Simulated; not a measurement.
**GeSe: one change and its effect**

System: GeSe (Fm-3m, 2 atoms in the cell).
Method of run A: Hartree-Fock, scalar-relativistic, plane waves, PAW, no spin polarisation.

The structure was built on a prototype by a generator; it need not be a known phase. Text and figures count atoms from 1; the logs count them from 0 in places.

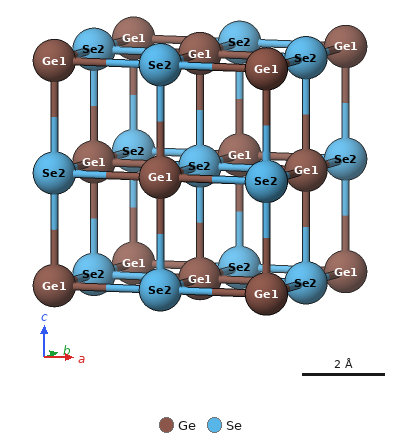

The structure (ball-and-stick view of the cell 4 times as large as that of the calculation, set on its symmetry axes, seen slightly off an axis; atoms are numbered from 1 in the order of the input). Near neighbours in the crystal (not all of them lie inside the picture): Ge has 6 Se at 2.78 Å; Se has 6 Ge at 2.78 Å.

The input, run A:
```yaml
crystal:
  lattice:
    - [0.0, 2.7805553245, 2.7805553245]
    - [2.7805553245, 0.0, 2.7805553245]
    - [2.7805553245, 2.7805553245, 0.0]
  atoms:
    - { symbol: Ge, position: [0.0, 0.0, 0.0] }
    - { symbol: Se, position: [0.5, 0.5, 0.5] }
basis:
  ecutwfc: 420
kpoints:
  mp_grid: { grid: [6, 6, 6] }
  band_path:
    path:
      - [0.0, 0.0, 0.0]
      - [0.5, 0.0, 0.5]
      - [0.625, 0.25, 0.625]
      - [0.375, 0.375, 0.75]
      - [0.5, 0.5, 0.5]
      - [0.5, 0.25, 0.75]
      - [-0.026042, -0.020752, 0.488851]
    npoints: 1
hamiltonian:
  xc: hf
scf:
  occupations: { method: fixed }
  n_extra_bands: 4
output:
  eigenvalues: true
```

Launched with:
```bash
dft run input.yaml --threads 2 --pin off --max-ram 5120MiB --backend cpu --events-out ev --progress --plain --runs-dir out
```

Hardware: 2 threads of Arm Neoverse V2, 24 GiB of memory available, shared host.

Output, shortened to warnings, some set-up lines, iterations and results (run A):
```
Basis set: ecut = 420 eV, 869 PW (Γ)
Symmetry: 48 space group operations
k-points: 16 of 216
Initial density: superposition of atomic densities (neutral atoms: chi_scale 0, normalization atom), corrected by the library's trained network
[...]
SCF iter   1: F=—  HF=-9676.320563 eV  |F-HF|=—  |Δ(HF+E_count)|=         —  Δρ=7.96e-3  dr2=1.88e-2  ethr=1.77e-3  ⟨swp⟩=8.1  Hψ=1308  notcnv=0
SCF iter   2: F=—  HF=-9676.306781 eV  |F-HF|=—  |Δ(HF+E_count)|=   1.38e-2  Δρ=1.93e-3  dr2=2.17e-3  ethr=6.27e-5  ⟨swp⟩=3.4  Hψ=947  notcnv=0
SCF iter   3: F=—  HF=-9676.306112 eV  |F-HF|=—  |Δ(HF+E_count)|=   6.69e-4  Δρ=1.15e-3  dr2=4.76e-4  ethr=7.24e-6  ⟨swp⟩=3.1  Hψ=890  notcnv=0
SCF iter   4: F=—  HF=-9676.306072 eV  |F-HF|=—  |Δ(HF+E_count)|=   4.02e-5  Δρ=2.87e-4  dr2=2.66e-5  ethr=8.88e-8  ⟨swp⟩=2.6  Hψ=1474  notcnv=0  defer=1
SCF iter   5: F=—  HF=-9676.306081 eV  |F-HF|=—  |Δ(HF+E_count)|=   8.87e-6  Δρ=7.60e-5  dr2=1.30e-6  ethr=8.88e-8  ⟨swp⟩=3.0  Hψ=800  notcnv=0
[... 15 lines ...]
SCF iter   1: F=—  HF=-9685.329801 eV  |F-HF|=—  |Δ(HF+E_count)|=         —  Δρ=9.64e-5  dr2=3.87e-6  ethr=1.79e-6  ⟨swp⟩=2.2  Hψ=675  notcnv=0
SCF iter   2: F=—  HF=-9685.329803 eV  |F-HF|=—  |Δ(HF+E_count)|=   1.26e-6  Δρ=5.96e-5  dr2=1.14e-6  ethr=7.57e-9  ⟨swp⟩=4.0  Hψ=1140  notcnv=0
SCF iter   3: F=—  HF=-9685.329803 eV  |F-HF|=—  |Δ(HF+E_count)|=   2.19e-7  Δρ=1.20e-5  dr2=8.30e-8  ethr=1.29e-10  ⟨swp⟩=2.8  Hψ=1631  notcnv=0
SCF iter   4: F=-9685.329803 eV  HF=-9685.329803 eV  |F-HF|=1.05e-8  |Δ(HF+E_count)|=   6.39e-8  Δρ=6.93e-6  dr2=1.59e-8  ethr=1.29e-10  ⟨swp⟩=3.6  Hψ=986  notcnv=0
SCF 4 converged in 4 iterations: F = -9685.329803 eV  dr2 = 1.59e-8
hybrid outer 3: dexx = +4.788e-6 eV, tail = 4.01e-7 eV, Δε = 8.14e-3 eV (about 1.27e-3 eV left of the loop's levels)
NSCF: frozen V_eff on 7 k-points
hybrid SCF converged: 3 outer / 15 inner (+6 warm-up), last move |dexx| = 4.79e-6 eV, tail = 4.01e-7 eV
Stability not checked: this state was not tested for a lower state beside it, because the functional holds exact exchange (a hybrid, or Hartree-Fock), whose exchange loop this test does not read (fock_operator; see scf.lower_state_search)
Free energy (F): -9685.329803 eV
Frozen-core exchange: fock
Harris-Foulkes:  -9685.329803 eV  (|F-HF|=1.05e-8)
Internal energy: -9685.329803 eV  (E = F + TS)
E sigma→0 (E₀):  -9685.329803 eV
Fermi energy:    10.005036 eV
--- Per-component energies (eV) ---
  E_band       = -839.482474
  E_kinetic    = 224.126773
  E_local      = -4480.157052  (includes V_loc(G=0)·N_el)
  E_nonlocal   = -196.150955
  E_hartree    = 2106.921545
  E_xc         = 0.000000
  E_vxc        = 0.000000  (∫ρ·V_xc dr)
  E_exx        = -542.434200  (= α·E_x^exact, valence–valence)
  E_paw        = -3477.275132  (= ΣΔE_a)
  E_vpaw       = 483.724923  (= ΣTr[D̂ρ^β])
  E_aug_tail   = -0.000364  (compensation charges beyond the density's cutoff)
  E_ewald      = -3315.086644
  E_core_change = -5.273775  (= ΣΔE_core)
  E_smearing   = -0.000000  (= −TS)
  E_closure    = 0.000000  (closes the sum)
  Σ components = -9685.329803   (vs F -9685.329803, Δ=0.00e0)
```

The input of run B differs as follows (lines with − go, lines with + come):
```diff
-  xc: hf
+  xc: pbe0
```

What does this change do to the results?

The total energies belong to different methods, so their difference says nothing on which is more stable or more accurate. The gap on the mesh goes from 4.21 to 0.55 eV. The functional changes from hf to PBE0. The number of SCF iterations is the same.

Output, shortened to warnings, some set-up lines, iterations and results (run B):
```
Basis set: ecut = 420 eV, 869 PW (Γ)
Symmetry: 48 space group operations
k-points: 16 of 216
Initial density: superposition of atomic densities (neutral atoms: chi_scale 0, normalization atom), corrected by the library's trained network
[...]
SCF iter   1: F=—  HF=-9764.472012 eV  |F-HF|=—  |Δ(HF+E_count)|=         —  Δρ=1.43e-3  dr2=1.10e-3  ethr=1.77e-3  ⟨swp⟩=7.1  Hψ=1203  notcnv=0
SCF iter   2: F=—  HF=-9764.472092 eV  |F-HF|=—  |Δ(HF+E_count)|=   7.99e-5  Δρ=4.87e-4  dr2=9.48e-5  ethr=3.17e-7  ⟨swp⟩=2.6  Hψ=1660  notcnv=0
SCF iter   3: F=—  HF=-9764.472118 eV  |F-HF|=—  |Δ(HF+E_count)|=   2.54e-5  Δρ=2.59e-4  dr2=1.51e-5  ethr=3.16e-7  ⟨swp⟩=3.1  Hψ=891  notcnv=0
SCF iter   4: F=-9764.472151 eV  HF=-9764.472147 eV  |F-HF|=4.05e-6  |Δ(HF+E_count)|=   2.96e-5  Δρ=8.62e-5  dr2=1.62e-6  ethr=5.03e-8  ⟨swp⟩=3.0  Hψ=801  notcnv=0
SCF 1 stopped early in 4 iterations: F = -9764.472151 eV  dr2 = 1.62e-6
[... 16 lines ...]
SCF iter   6: F=-9766.533023 eV  HF=-9766.533023 eV  |F-HF|=1.60e-9  |Δ(HF+E_count)|=   3.81e-9  Δρ=4.98e-6  dr2=3.09e-8  ethr=3.17e-10  ⟨swp⟩=3.8  Hψ=803  notcnv=0
SCF 4 converged in 6 iterations: F = -9766.533023 eV  dr2 = 3.09e-8
SCF iter   1: F=—  HF=-9766.533023 eV  |F-HF|=—  |Δ(HF+E_count)|=         —  Δρ=8.54e-6  dr2=1.26e-8  ethr=4.81e-9  ⟨swp⟩=2.0  Hψ=672  notcnv=0
SCF iter   2: F=-9766.533023 eV  HF=-9766.533023 eV  |F-HF|=1.46e-10  |Δ(HF+E_count)|=   3.00e-9  Δρ=3.57e-6  dr2=3.53e-9  ethr=3.70e-11  ⟨swp⟩=4.0  Hψ=991  notcnv=0
SCF 5 converged in 2 iterations: F = -9766.533023 eV  dr2 = 3.53e-9
hybrid outer 2: dexx = +6.930e-9 eV, tail = 1.01e-8 eV, Δε = 2.95e-4 eV (about 8.85e-5 eV left of the loop's levels)
NSCF: frozen V_eff on 7 k-points
hybrid SCF converged: 2 outer / 8 inner (+0 warm-up), last move |dexx| = 6.93e-9 eV, tail = 1.01e-8 eV
Stability not checked: this state was not tested for a lower state beside it, because the functional holds exact exchange (a hybrid, or Hartree-Fock), whose exchange loop this test does not read (fock_operator; see scf.lower_state_search)
Free energy (F): -9766.533023 eV
Frozen-core exchange: fock
Harris-Foulkes:  -9766.533023 eV  (|F-HF|=1.46e-10)
Internal energy: -9766.533023 eV  (E = F + TS)
E sigma→0 (E₀):  -9766.533023 eV
Fermi energy:    10.078005 eV
--- Per-component energies (eV) ---
  E_band       = -590.388534
  E_kinetic    = 226.580013
  E_local      = -4489.162247  (includes V_loc(G=0)·N_el)
  E_nonlocal   = -182.054394
  E_hartree    = 2099.987321
  E_xc         = -138.607631
  E_vxc        = -125.841668  (∫ρ·V_xc dr)
  E_exx        = -134.738392  (= α·E_x^exact, valence–valence)
  E_paw        = -3831.951914  (= ΣΔE_a)
  E_vpaw       = 49.590386  (= ΣTr[D̂ρ^β])
  E_aug_tail   = -0.000323  (compensation charges beyond the density's cutoff)
  E_ewald      = -3315.086644
  E_core_change = -1.498811  (= ΣΔE_core)
  E_smearing   = -0.000000  (= −TS)
  E_closure    = -0.000000  (closes the sum)
  Σ components = -9766.533023   (vs F -9766.533023, Δ=-1.82e-12)
```

The two runs side by side:

| quantity | run A | run B |
| --- | --- | --- |
| outcome | converged | converged |
| free energy per atom (eV) | −4842.6649 | −4883.2665 |
| gap on the mesh (eV) | 4.21 | 0.55 |
| SCF iterations | 21 | 21 |
| irreducible k-points | 16 | 16 |
| plane waves at Γ | 869 | 869 |
| wall time (shared host) | 64 s | 69 s |
